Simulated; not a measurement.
System: SnPd.

Input file:

```
crystal:
  lattice:
    - [3.9749993495, 2.839e-07, 0.0]
    - [-1.9874999206, 3.4424502748, 0.0]
    - [0.0, 0.0, 9.327266866]
  atoms:
    - { symbol: Sn, position: [0.0, 0.0, 0.0] }
    - { symbol: Pd, position: [0.6666666667, 0.3333333333, 0.1666666667] }
    - { symbol: Sn, position: [0.3333333333, 0.6666666667, 0.3333333333] }
    - { symbol: Pd, position: [0.0, 0.0, 0.5] }
    - { symbol: Sn, position: [0.6666666667, 0.3333333333, 0.6666666667] }
    - { symbol: Pd, position: [0.3333333333, 0.6666666667, 0.8333333333] }
basis:
  ecutwfc: 420
kpoints:
  mp_grid: { grid: [12, 12, 4] }
hamiltonian:
  xc: pbe
scf:
  occupations: { method: gaussian, width: 0.1 }
output:
  forces: true
  stress: true
  eigenvalues: true
  write_density: true
  write_potential: true
  elf: true
  volumetric_format: npy
relax:
  adjacent_minimum: "off"
  f_tol: 0.005
  max_steps: 80
  cell: { stress_tol: 0.05 }
```

Launched as:

```sh
dft run input.yaml --threads 1 --pin off --max-ram 2560MiB --backend cpu --events-out ev --progress --plain --runs-dir out
```

Below, planes, directions and counts refer to the conventional cell (a = 3.97 Å, b = 3.97 Å, c = 9.33 Å, α = 90.00°, β = 90.00°, γ = 120.00°).

The fields are those of the relaxed geometry.

Space group R-3m; a generated structure, not necessarily the stable one.

All numbers below come from an electronic-structure code, DFT PBE, scalar-relativistic, plane waves, PAW.

What can the converged valence pseudo-density and electron localisation function tell about the bonding?

Answer. Sn–Pd (2.77 Å): the density is about 0.31 e/Å³ at the midpoint; the ELF is about 0.30 at the midpoint: no localised pair shows between them.

Does the calculation make it a metal, or give it a gap?

Answer. It has no gap at the Fermi level in this calculation.

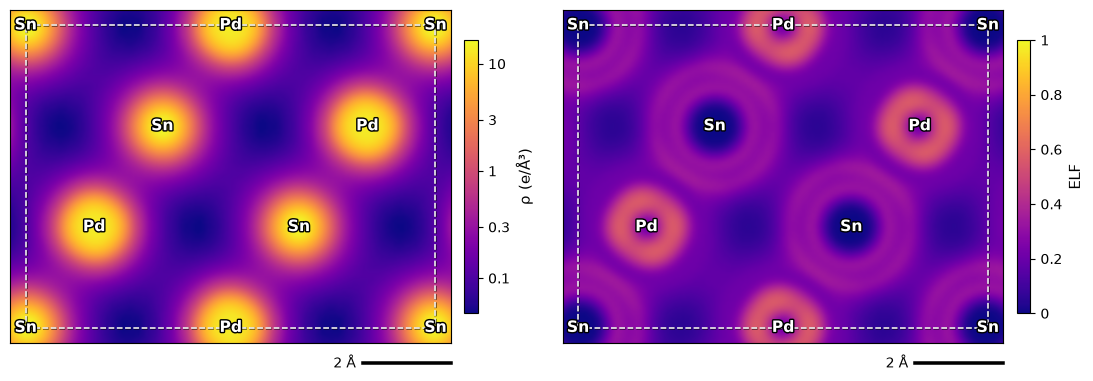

Computed valence pseudo-density and electron localisation function on the (110) plane of the conventional cell, in this order. 

In a PAW calculation such maps are meaningful between the atoms, not at the nuclei.

The PBE cell relaxation behind this (6 atoms in its input) took 71 s (wall time) on one thread of Arm Neoverse V1, with a peak memory of 0.62 GiB. The host was shared, so the time is rough. The program was a development build.
